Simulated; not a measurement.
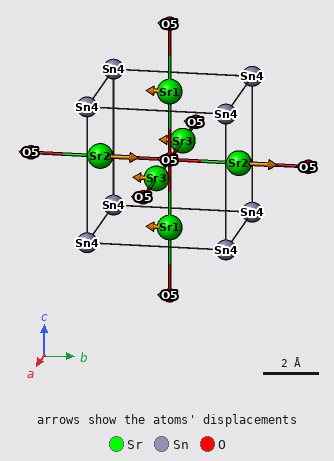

Normal modes of a crystal of Sr$_{3}$SnO (a generated structure), space group Pm-3m (No. 221), at the zone centre. The optical levels lie at 84 (×3), 85 (×3), 154 (×3), 232 (×3) cm⁻¹. One mode is drawn. The orange arrows give the relative displacements of the atoms. A ball-and-stick model of the cell of the calculation, seen slightly off an axis.

These are results of DFT PBE, scalar-relativistic, plane waves, PAW, not measurements. (plane-wave cutoff 420 eV; k-point mesh 8 × 8 × 8; occupations fermi dirac; smearing width 0.15 eV; no spin polarisation)

The frequencies depend somewhat on the k-mesh and the smearing.

To which level does it belong?

The level at 154 cm⁻¹. This is the T₁u mode (triply degenerate; one member of the set is drawn), optical level 3 of 4, counted from below, infrared-active by symmetry. The Sn atoms hardly move; all motion is along b; of the bonds it mainly stretches O–Sr, some lengthening while others shorten; the kinetic energy is shared as Sr 99 %, O 1 %. The crystal is a metal, so free carriers screen the infrared response.

Cost: the PBE phonon run behind this needed 8.7 min of wall time on one thread of Intel Xeon at 2.5 GHz (Skylake/Cascade Lake), with a peak memory of 1.7 GiB. Command: `dft run input.yaml --threads 1 --pin off --max-ram 2560MiB --backend cpu --events-out ev --progress --plain --runs-dir out`. The host was shared, so the time is rough. The program was a development build.
